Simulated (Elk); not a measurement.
## Energy of CuO along an even scaling of the cell

System: CuO (2 atoms in the cell).
Method: Kohn-Sham DFT of a periodic cell, PBEsol, APW+lo converged, no spin polarisation (Elk 11.2.3 (patched build)).

The 7 runs differ only in the geometry, by an even scaling of the cell at fixed fractional positions. The structure was built on a prototype by a generator; it need not be a known phase.

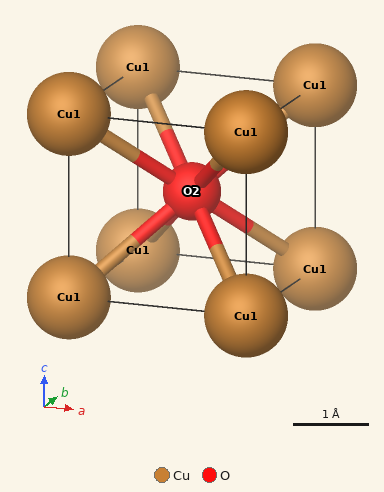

Figure 1. The structure of run 4 (ball-and-stick view of the cell of the calculation, seen slightly off an axis; atoms are numbered from 1 in the order of the input).

### Input of run 4
```
tasks
  0

xctype
  22

rgkmax
  10.0

gmaxvr
  20.0

lmaxapw
  10

lmaxo
  8

nrmtscf
  1.5

nxlo
  2

lorbcnd
  .true.

nempty
  8

epspot
  1e-06

epsengy
  1e-05

maxscl
  120

stype
  3

swidth
  0.001837466

tforce
  .true.

sppath
  './'

avec
  4.82362157215 0.00000000000 0.00000000000
  0.00000000000 4.82362157215 0.00000000000
  0.00000000000 0.00000000000 4.82362157215

atoms
  2
  'Cu.in'
  1
  0.0000000000 0.0000000000 0.0000000000   0.000 0.000 0.000
  'O.in'
  1
  0.5000000000 0.5000000000 0.5000000000   0.000 0.000 0.000

ngridk
  10 10 10
```

Command:
```bash
OMP_NUM_THREADS=2 elk
```

Lattice vectors (Å) and fractional positions of run 4:
```
   2.552551    0.000000    0.000000
   0.000000    2.552551    0.000000
   0.000000    0.000000    2.552551
Cu  0.000000  0.000000  0.000000
O   0.500000  0.500000  0.500000
```

Run 3 has the same physical settings and fractional positions; its lattice vectors (Å) are:
```
   2.535419    0.000000    0.000000
   0.000000    2.535419    0.000000
   0.000000    0.000000    2.535419
```

### Results, with one run withheld

| run | volume per atom (Å³) | free energy per atom, from the lowest run given (meV) |
| --- | --- | --- |
| 1 | 7.817 | 66.21 |
| 2 | 7.983 | 41.45 |
| 3 | 8.149 | ? |
| 4 | 8.316 | 10.43 |
| 5 | 8.482 | 2.93 |
| 6 | 8.648 | 0.00 |
| 7 | 8.815 | 1.19 |

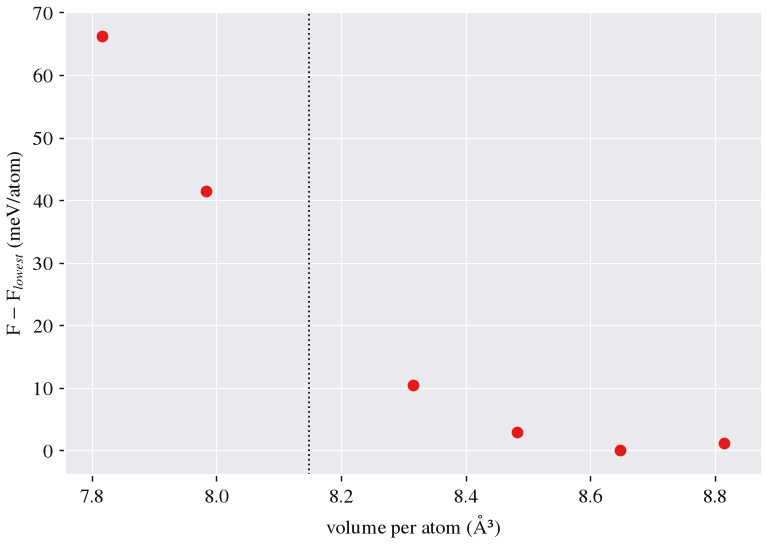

Figure 2. Free energy per atom of the runs given; the dotted line marks run 3.

Estimate the energy of run 3 from the others.

A cubic polynomial in V^(−2/3) (the Birch–Murnaghan form), fitted to the 6 runs given, misses them by at most 0.01 meV per atom. With x = V^(−2/3) − 0.24333 Å⁻², it reads F = 9.5324 + 2934 x + 2.2658e+05 x² + 3.8302e+05 x³ (meV per atom). At run 3 it gives 23.11 meV per atom, and the run itself gives 23.08. The fit has its minimum at 8.681 Å³ per atom, where V d²F/dV² gives 201 GPa: the bulk modulus at this level, since symmetry fixes the shape and the positions.

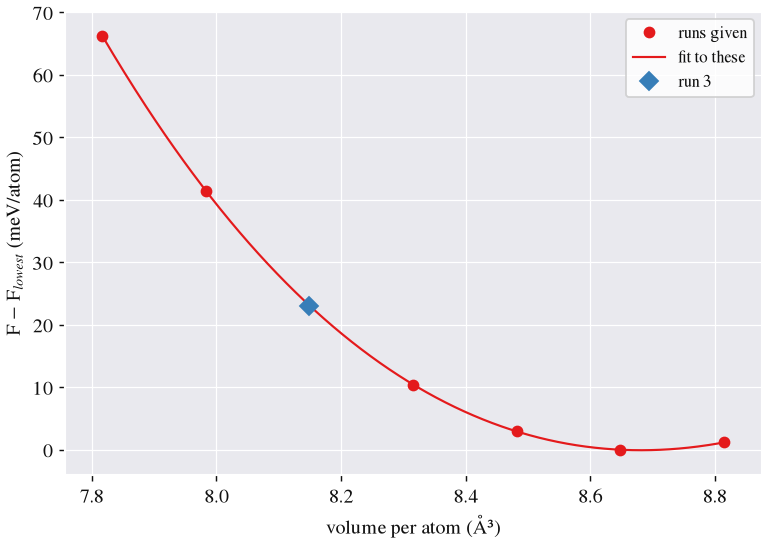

Figure 3. The fit and the withheld run.

### End of the output (run 3)
```
[...]
 core                        :    14.00000000
 valence                     :    23.00000000
 interstitial                :    1.894582559
 muffin-tins (core leakage)
  species : 1 (Cu)
   atom 1                    :    27.84383819     (  0.4189067801E-03)
  species : 2 (O)
   atom 1                    :    7.261579256     ( -0.8915319256E-06)
 total in muffin-tins        :    35.10541744
 total calculated charge     :    36.99979687
 total charge                :    37.00000000
 error                       :   0.2031278370E-03

┌──────────────────────────────┐
│ Self-consistent loop stopped │
└──────────────────────────────┘

Warning : core states of species 1 leak from the muffin-tin :   0.4189067801E-03

Wrote STATE.OUT

Warning : forces can be off the total's slope at a low rgkmax or by a GGA

Forces :
 species :    1 (Cu)
  atom :    1
   Hellmann-Feynman          :     0.00000000    0.00000000    0.00000000
   IBS                       :    -0.00000000   -0.00000000    0.00000000
   total force               :     0.00000000   -0.00000000    0.00000000
   total magnitude           :     0.00000000
 species :    2 (O)
  atom :    1
   Hellmann-Feynman          :    -0.00000000   -0.00000000    0.00000000
   IBS                       :     0.00000000    0.00000000    0.00000000
   total force               :    -0.00000000    0.00000000    0.00000000
   total magnitude           :     0.00000000
```

The program warns: core states of species 1 leak from the muffin-tin; forces can be off the total's slope: 2 to 8 per cent in diamond at rgkmax 7 and under, 4e-4 Ha/bohr in iron by PBE: check them with a larger rgkmax. The run has no spin polarisation, so a magnetic state may lie lower.

Time and hardware: 7 timed runs behind this (PBEsol equation of state; inputs of 2 atoms) took 19 to 23 s of wall time each (median 20 s), on 2 threads of AMD EPYC 9R45 (Zen 5). The hosts were shared with other jobs.
